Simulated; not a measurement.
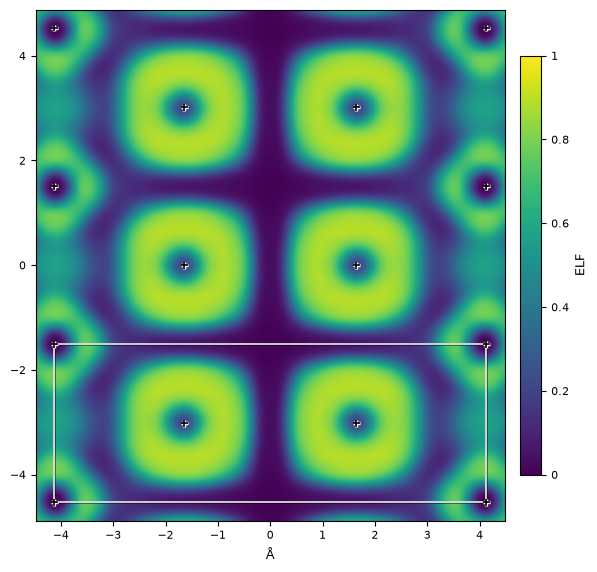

The electron localisation function on a plane through atoms (crosses mark nuclei in the plane).

These are results of an electronic-structure code, DFT, r2SCAN+rVV10, plane waves, PAW, not measurements.

Candidates:
A. SnPb2Se3, a = 4.30 Å, b = 4.30 Å, c = 10.57 Å, α = 90.00°, β = 90.00°, γ = 120.00°. Space group P-3m1; a cell that goes back to a database of computed crystals (as listed there, or changed since), not necessarily the ambient phase; started from the CaSm2S3-164 prototype, which need not be the ambient phase.
B. K2MgF4, a = 6.27 Å, b = 6.27 Å, c = 8.22 Å, α = 90.00°, β = 90.00°, γ = 90.00°. Space group I-42m; a cell that goes back to a database of computed crystals (as listed there, or changed since), not necessarily the ambient phase; started from the Cu2HgI4-121 prototype, which need not be the ambient phase.
C. WCl6, a = 8.26 Å, b = 8.26 Å, c = 3.02 Å, α = 90.00°, β = 90.00°, γ = 120.00°. Space group P6/mmm; a cell that goes back to a database of computed crystals (as listed there, or changed since), not necessarily the ambient phase; started from the LiC6-191 prototype, which need not be the ambient phase.

### Which candidate gave the map?

Candidate C: WCl6 on the (010) plane of the conventional cell, which holds W and Cl. W–Cl (2.91 Å): the ELF peaks at about 0.85 in the valence shell of Cl, 0.8 Å from its nucleus, and is about 0.30 at the midpoint.

Run times: 3 timed runs behind this (r2SCAN+rVV10 single point; inputs of 6 to 7 atoms) took 13 to 88 s of wall time each, on 2 to 4 threads of various Arm Neoverse processors. Launch command of the longest: `dft run input.yaml --threads 2 --pin off --max-ram 2211MiB --backend cpu --events-out ev --progress --plain --runs-dir out`. The hosts were shared, and the program was a development build.
